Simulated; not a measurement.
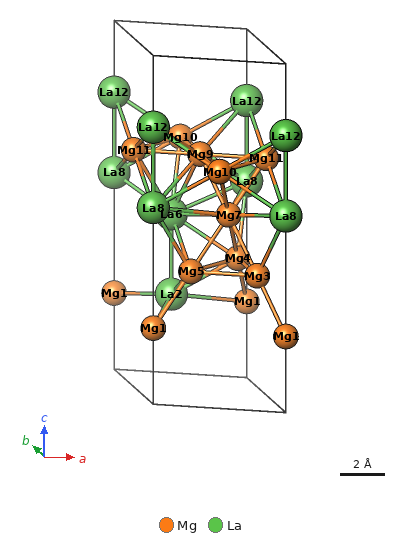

Fig. 1: The structure as given in the input (ball-and-stick view of the cell of the calculation, with the vacuum cut short, seen slightly off an axis; atoms are numbered from 1 in the order of the input).

# Run report: LaMg2, single-point calculation (part 1 of 2)

The run: single-point calculation of LaMg2 (slab, 12 atoms in the cell). Method and program: DFT PBE, scalar-relativistic, plane waves, PAW, no spin polarisation.

It belongs to a series of runs on one base structure; here: ramp position: 0.734. Figures and captions count atoms from 1; the log counts them from 0 in places.

What the program printed
```
Engine: dft, x86_64-unknown-linux-gnu
Pseudopotentials: kind: paw
Pseudopotential: Mg, paw, valence charge 10, recommended cutoff 420 eV (normal), Mg.paw
Pseudopotential: La, paw, valence charge 11, recommended cutoff 420 eV (normal), La.paw
Functional definition: PBE
  parameter kappa = 0.804
  parameter beta = 0.06672455060314922
  exchange = pbe_x(kappa = kappa, mu = beta*pi^2/3)
  correlation = pbe_c(beta = beta)
Crystal: 12 atoms, lattice volume = 819.529 Å³
Basis set: ecut = 420 eV, 16107 PW (Γ), exchange–correlation on 90×90×360 points (8 copies of the dense FFT grid, shifted against one another)
Bands: 75, of which v1, the nominal top of the filled ones, is band 62 counted from 1 (61 counted from 0)
Symmetry: 6 space group operations
Space group: P3m1 (ITA 156), of the structure as read, at distance tolerance 9.4e-5 Å
k-points: 7 of 36 (time reversal used)
Non-local potential: Mg, projectors of the file, l = 0: 3, l = 1: 2, l = 2: 1
Non-local potential: La, projectors of the file, l = 0: 3, l = 1: 2, l = 2: 2, l = 3: 3
PAW form: soft (Blöchl's): semilocal exchange-correlation on the pseudo side does not see the compensation charge
PAW one-centre angular grid: Mg, 110 points (default); XC on 64 Gauss nodes
PAW one-centre angular grid: La, 590 points (default); XC on 64 Gauss nodes
Initial density: superposition of atomic densities (neutral atoms: chi_scale 0, normalization atom), corrected by the library's trained network
Initial wavefunctions: pseudopotential atomic-orbital guess
Functional: x = pbe(κ = 0.804, μ = 0.2195149727645171), c = pbe(β = 0.06672455060314922)
SCF iter   1: F=—  HF=-40544.899616 eV  |F-HF|=—  |Δ(HF+E_count)|=         —  Δρ=3.38e-1  dr2=4.60e3  ethr=1.77e-3  p=7.876 e·Å  D=1.74e0 V/Å  ΔV_dip=-42.63 eV  dr2_dipole=1.79e3  V_vac-E_F(+/−)=-5.99/37.31 eV  ⟨swp⟩=22.6  Hψ=4549  notcnv=0  defer=11
efield: sawtooth ramp at fractional position 0.7340 (set: `efield.ramp_position`, or a place that a band, a saddle search or an elastic batch's reference lends), width 0.0400; the density the first Hamiltonian is built on has a dipole p = 7.876 e·Å; the dipole correction subtracts the counter field D = 1.74e0 V/Å, which shifts the + side's vacuum level by -42.63 eV against the − side's; the planar-averaged density in the ramp window peaks in size at 2.0e-1 e/Å³
preconditioner: auto → LDOS  [metal: Δε(μ)=0.074 eV  Ē_g=6.662 eV  σ=0.100 eV  W_gap=0.40  n_scr=92 (ndim 8)  ℏωp=8.2 eV  f_vac=0.489  D(μ)=8.12/eV (n_scr^D=40)  β→1.0]
SCF iter   2: F=—  HF=-49726.686825 eV  |F-HF|=—  |Δ(HF+E_count)|=    9.18e3  Δρ=9.15e-1  dr2=6.81e4  ethr=1.77e-3  p=-8.669 e·Å  D=-1.91e0 V/Å  ΔV_dip=46.92 eV  dr2_dipole=3.04e4  V_vac-E_F(+/−)=140.40/86.31 eV  ⟨swp⟩=34.4  Hψ=15959  notcnv=0  defer=78  recentre
SCF iter   3: F=—  HF=-40701.336607 eV  |F-HF|=—  |Δ(HF+E_count)|=    9.03e3  Δρ=3.85e-1  dr2=3.99e3  ethr=1.77e-3  p=3.485 e·Å  D=7.69e-1 V/Å  ΔV_dip=-18.86 eV  dr2_dipole=4.25e1  V_vac-E_F(+/−)=18.17/38.39 eV  ⟨swp⟩=29.4  Hψ=18962  notcnv=1  defer=52
SCF iter   4: F=—  HF=-40590.192128 eV  |F-HF|=—  |Δ(HF+E_count)|=    1.11e2  Δρ=1.51e-1  dr2=1.99e3  ethr=1.77e-3  p=4.007 e·Å  D=8.85e-1 V/Å  ΔV_dip=-21.69 eV  dr2_dipole=3.64e2  V_vac-E_F(+/−)=9.64/32.02 eV  ⟨swp⟩=21.9  Hψ=5672  notcnv=0  defer=61
SCF iter   5: F=—  HF=-40469.721530 eV  |F-HF|=—  |Δ(HF+E_count)|=    1.20e2  Δρ=9.84e-2  dr2=4.69e2  ethr=1.77e-3  p=3.580 e·Å  D=7.90e-1 V/Å  ΔV_dip=-19.38 eV  dr2_dipole=7.16e1  V_vac-E_F(+/−)=4.16/24.10 eV  ⟨swp⟩=16.1  Hψ=3825  notcnv=0  defer=53
SCF iter   6: F=—  HF=-40421.350498 eV  |F-HF|=—  |Δ(HF+E_count)|=    4.84e1  Δρ=6.52e-2  dr2=1.55e2  ethr=1.77e-3  p=3.169 e·Å  D=7.00e-1 V/Å  ΔV_dip=-17.15 eV  dr2_dipole=4.13e1  V_vac-E_F(+/−)=0.51/18.32 eV  ⟨swp⟩=13.7  Hψ=2761  notcnv=0  defer=49
SCF iter   7: F=—  HF=-40406.964763 eV  |F-HF|=—  |Δ(HF+E_count)|=    1.44e1  Δρ=5.02e-2  dr2=8.95e1  ethr=1.77e-3  p=3.065 e·Å  D=6.77e-1 V/Å  ΔV_dip=-16.59 eV  dr2_dipole=7.41e0  V_vac-E_F(+/−)=-1.86/15.58 eV  ⟨swp⟩=15.0  Hψ=2863  notcnv=0  defer=43
SCF iter   8: F=—  HF=-40407.716341 eV  |F-HF|=—  |Δ(HF+E_count)|=   7.52e-1  Δρ=5.18e-2  dr2=9.58e1  ethr=1.77e-3  p=2.845 e·Å  D=6.28e-1 V/Å  ΔV_dip=-15.40 eV  dr2_dipole=1.87e1  V_vac-E_F(+/−)=-0.95/15.24 eV  ⟨swp⟩=11.4  Hψ=2063  notcnv=0  defer=49
SCF iter   9: F=—  HF=-40391.103951 eV  |F-HF|=—  |Δ(HF+E_count)|=    1.66e1  Δρ=2.78e-2  dr2=1.07e1  ethr=1.77e-3  p=2.448 e·Å  D=5.41e-1 V/Å  ΔV_dip=-13.25 eV  dr2_dipole=1.15e0  V_vac-E_F(+/−)=-3.61/10.55 eV  ⟨swp⟩=14.0  Hψ=2758  notcnv=0  defer=43
SCF iter  10: F=—  HF=-40390.256430 eV  |F-HF|=—  |Δ(HF+E_count)|=   8.48e-1  Δρ=2.41e-2  dr2=5.38e1  ethr=1.77e-3  p=2.592 e·Å  D=5.72e-1 V/Å  ΔV_dip=-14.03 eV  dr2_dipole=3.01e1  V_vac-E_F(+/−)=-2.99/11.93 eV  ⟨swp⟩=12.4  Hψ=2090  notcnv=0  defer=47  recentre
SCF iter  11: F=—  HF=-40388.008858 eV  |F-HF|=—  |Δ(HF+E_count)|=    2.25e0  Δρ=1.72e-2  dr2=4.63e0  ethr=1.77e-3  p=2.414 e·Å  D=5.33e-1 V/Å  ΔV_dip=-13.07 eV  dr2_dipole=1.71e0  V_vac-E_F(+/−)=-3.16/10.85 eV  ⟨swp⟩=14.0  Hψ=2119  notcnv=0  defer=38
SCF iter  12: F=—  HF=-40401.692345 eV  |F-HF|=—  |Δ(HF+E_count)|=    1.37e1  Δρ=3.18e-1  dr2=2.00e3  ethr=1.77e-3  p=2.187 e·Å  D=4.83e-1 V/Å  ΔV_dip=-11.83 eV  dr2_dipole=4.18e2  V_vac-E_F(+/−)=-1.30/11.58 eV  ⟨swp⟩=20.9  Hψ=5505  notcnv=0  defer=24  recentre
SCF iter  13: F=—  HF=-40388.254443 eV  |F-HF|=—  |Δ(HF+E_count)|=    1.34e1  Δρ=1.68e-2  dr2=1.11e1  ethr=1.77e-3  p=2.298 e·Å  D=5.07e-1 V/Å  ΔV_dip=-12.44 eV  dr2_dipole=4.61e0  V_vac-E_F(+/−)=-2.60/10.82 eV  ⟨swp⟩=14.7  Hψ=2935  notcnv=0  defer=65
SCF iter  14: F=—  HF=-40387.459134 eV  |F-HF|=—  |Δ(HF+E_count)|=   7.95e-1  Δρ=1.33e-2  dr2=2.57e0  ethr=1.77e-3  p=2.257 e·Å  D=4.98e-1 V/Å  ΔV_dip=-12.21 eV  dr2_dipole=2.84e-1  V_vac-E_F(+/−)=-2.95/10.27 eV  ⟨swp⟩=15.1  Hψ=2210  notcnv=0  defer=43
SCF iter  15: F=—  HF=-40387.106222 eV  |F-HF|=—  |Δ(HF+E_count)|=   3.53e-1  Δρ=1.03e-2  dr2=1.59e0  ethr=1.77e-3  p=2.215 e·Å  D=4.89e-1 V/Å  ΔV_dip=-11.99 eV  dr2_dipole=2.53e-1  V_vac-E_F(+/−)=-2.93/10.08 eV  ⟨swp⟩=4.4  Hψ=782  notcnv=0  defer=27
SCF iter  16: F=—  HF=-40386.958355 eV  |F-HF|=—  |Δ(HF+E_count)|=   1.48e-1  Δρ=8.53e-3  dr2=1.44e0  ethr=1.28e-3  p=2.197 e·Å  D=4.85e-1 V/Å  ΔV_dip=-11.89 eV  dr2_dipole=3.25e-1  V_vac-E_F(+/−)=-2.87/10.06 eV  ⟨swp⟩=3.3  Hψ=591  notcnv=0  defer=26
SCF iter  17: F=—  HF=-40386.954995 eV  |F-HF|=—  |Δ(HF+E_count)|=   3.36e-3  Δρ=8.37e-3  dr2=1.32e0  ethr=1.16e-3  p=2.197 e·Å  D=4.85e-1 V/Å  ΔV_dip=-11.89 eV  dr2_dipole=2.80e-1  V_vac-E_F(+/−)=-2.88/10.05 eV  ⟨swp⟩=2.9  Hψ=632  notcnv=0  defer=26
SCF iter  18: F=—  HF=-40386.850046 eV  |F-HF|=—  |Δ(HF+E_count)|=   1.05e-1  Δρ=6.90e-3  dr2=9.72e-1  ethr=1.06e-3  p=2.190 e·Å  D=4.84e-1 V/Å  ΔV_dip=-11.85 eV  dr2_dipole=2.17e-1  V_vac-E_F(+/−)=-2.86/10.05 eV  ⟨swp⟩=3.6  Hψ=630  notcnv=0  defer=29
SCF iter  19: F=—  HF=-40386.829917 eV  |F-HF|=—  |Δ(HF+E_count)|=   2.01e-2  Δρ=6.66e-3  dr2=8.20e-1  ethr=7.84e-4  p=2.192 e·Å  D=4.84e-1 V/Å  ΔV_dip=-11.86 eV  dr2_dipole=1.71e-1  V_vac-E_F(+/−)=-2.87/10.05 eV  ⟨swp⟩=3.3  Hψ=618  notcnv=0  defer=23
SCF iter  20: F=—  HF=-40386.780060 eV  |F-HF|=—  |Δ(HF+E_count)|=   4.99e-2  Δρ=6.00e-3  dr2=3.56e-1  ethr=6.61e-4  p=2.202 e·Å  D=4.86e-1 V/Å  ΔV_dip=-11.92 eV  dr2_dipole=8.37e-3  V_vac-E_F(+/−)=-2.94/10.03 eV  ⟨swp⟩=5.1  Hψ=674  notcnv=0  defer=30
SCF iter  21: F=—  HF=-40386.729288 eV  |F-HF|=—  |Δ(HF+E_count)|=   5.08e-2  Δρ=4.91e-3  dr2=2.94e-1  ethr=2.87e-4  p=2.193 e·Å  D=4.84e-1 V/Å  ΔV_dip=-11.87 eV  dr2_dipole=4.74e-2  V_vac-E_F(+/−)=-2.88/10.05 eV  ⟨swp⟩=3.6  Hψ=749  notcnv=0  defer=25
SCF iter  22: F=—  HF=-40386.652147 eV  |F-HF|=—  |Δ(HF+E_count)|=   7.71e-2  Δρ=1.12e-3  dr2=4.76e-2  ethr=2.37e-4  p=2.181 e·Å  D=4.82e-1 V/Å  ΔV_dip=-11.80 eV  dr2_dipole=1.73e-2  V_vac-E_F(+/−)=-2.81/10.10 eV  ⟨swp⟩=10.1  Hψ=2022  notcnv=0  defer=27
SCF iter  23: F=—  HF=-40386.651303 eV  |F-HF|=—  |Δ(HF+E_count)|=   8.44e-4  Δρ=1.36e-3  dr2=4.26e-2  ethr=3.84e-5  p=2.183 e·Å  D=4.82e-1 V/Å  ΔV_dip=-11.82 eV  dr2_dipole=9.43e-3  V_vac-E_F(+/−)=-2.82/10.09 eV  ⟨swp⟩=6.9  Hψ=1210  notcnv=0  defer=2
SCF iter  24: F=—  HF=-40386.648857 eV  |F-HF|=—  |Δ(HF+E_count)|=   2.45e-3  Δρ=3.98e-4  dr2=2.44e-3  ethr=3.44e-5  p=2.185 e·Å  D=4.82e-1 V/Å  ΔV_dip=-11.82 eV  dr2_dipole=6.36e-4  V_vac-E_F(+/−)=-2.82/10.09 eV  ⟨swp⟩=4.6  Hψ=966  notcnv=0  defer=1
SCF iter  25: F=—  HF=-40386.648982 eV  |F-HF|=—  |Δ(HF+E_count)|=   1.25e-4  Δρ=4.58e-4  dr2=4.09e-3  ethr=1.97e-6  p=2.186 e·Å  D=4.83e-1 V/Å  ΔV_dip=-11.83 eV  dr2_dipole=1.23e-3  V_vac-E_F(+/−)=-2.83/10.10 eV  ⟨swp⟩=4.3  Hψ=762  notcnv=0  defer=1
SCF iter  26: F=—  HF=-40386.648735 eV  |F-HF|=—  |Δ(HF+E_count)|=   2.47e-4  Δρ=3.12e-4  dr2=2.06e-3  ethr=1.97e-6  p=2.187 e·Å  D=4.83e-1 V/Å  ΔV_dip=-11.84 eV  dr2_dipole=5.61e-4  V_vac-E_F(+/−)=-2.83/10.10 eV  ⟨swp⟩=2.0  Hψ=560  notcnv=0  defer=1
SCF iter  27: F=—  HF=-40386.648529 eV  |F-HF|=—  |Δ(HF+E_count)|=   2.07e-4  Δρ=8.54e-5  dr2=1.59e-4  ethr=1.66e-6  p=2.189 e·Å  D=4.83e-1 V/Å  ΔV_dip=-11.84 eV  dr2_dipole=4.43e-5  V_vac-E_F(+/−)=-2.83/10.11 eV  ⟨swp⟩=2.9  Hψ=691  notcnv=0  defer=1
SCF iter  28: F=—  HF=-40386.648527 eV  |F-HF|=—  |Δ(HF+E_count)|=   2.28e-6  Δρ=7.83e-6  dr2=1.26e-6  ethr=1.28e-7  p=2.189 e·Å  D=4.83e-1 V/Å  ΔV_dip=-11.85 eV  dr2_dipole=6.16e-7  V_vac-E_F(+/−)=-2.83/10.11 eV  ⟨swp⟩=3.9  Hψ=867  notcnv=0  defer=1
SCF iter  29: F=—  HF=-40386.648601 eV  |F-HF|=—  |Δ(HF+E_count)|=   7.45e-5  Δρ=2.26e-6  dr2=8.00e-8  ethr=8.06e-11  p=2.189 e·Å  D=4.83e-1 V/Å  ΔV_dip=-11.85 eV  dr2_dipole=7.06e-8  V_vac-E_F(+/−)=-2.83/10.11 eV  ⟨swp⟩=25.4  Hψ=4988  notcnv=0
SCF iter  30: F=-40386.648601 eV  HF=-40386.648601 eV  |F-HF|=3.98e-8  |Δ(HF+E_count)|=   4.72e-8  Δρ=1.14e-6  dr2=3.85e-8  ethr=6.45e-11  p=2.190 e·Å  D=4.83e-1 V/Å  ΔV_dip=-11.85 eV  dr2_dipole=2.70e-8  V_vac-E_F(+/−)=-2.83/10.11 eV  ⟨swp⟩=4.6  Hψ=1941  notcnv=0
WARN: efield: at this solve's end the planar-averaged density reaches 2.04e-1 e/Å³ inside the ramp window [0.6932, 0.8148] (bound 1e-5 e/Å³); the window's nearer edge stands 0.00 Å from this solve's nearest atom along the axis. Its work functions, free energy, forces, stress, dipole, levels and responses can be off, and this figure does not tell by how much. The cell may have no vacuum along `efield.axis`. A short vacuum, a low `basis.ecutwfc` or `basis.ecutrho_ratio` and negative occupations (`scf.occupations.method`) can put density there. See the manual's quickstart, § The vacuum guard
SCF 1 converged in 30 iterations: F = -40386.648601 eV  dr2 = 3.85e-8
  greatest PAW one-centre occupation: 1.000 electrons in one spin orbital (limit 2), on the Mg atom at site 0 (counted from 0), in its partial waves of l = 0
```

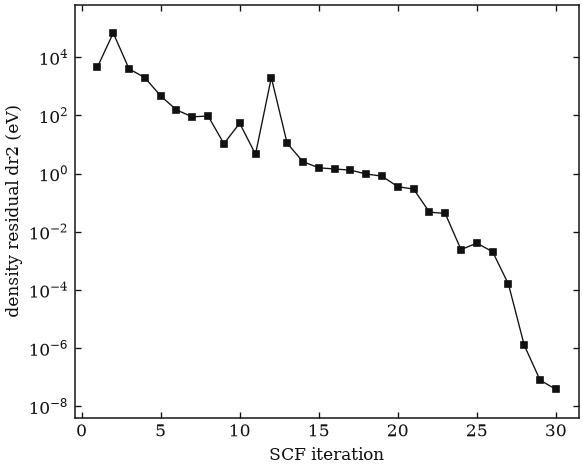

Fig. 2: Convergence of the self-consistent field: density residual dr2 against the SCF iteration. The residual falls unevenly and jumps up by a factor of two or more 3 times on the way down.

Time and hardware: the PBE single point behind this (12 atoms in its input) took 54 s (wall time) on 4 threads of Intel Xeon Platinum 8375C (Ice Lake), with a peak memory of 1.7 GiB. Command: `dft run input.yaml --threads 4 --pin off --max-ram 10240MiB --backend cpu --events-out ev --progress --plain --runs-dir out`. The host was shared, and the program was a development build.
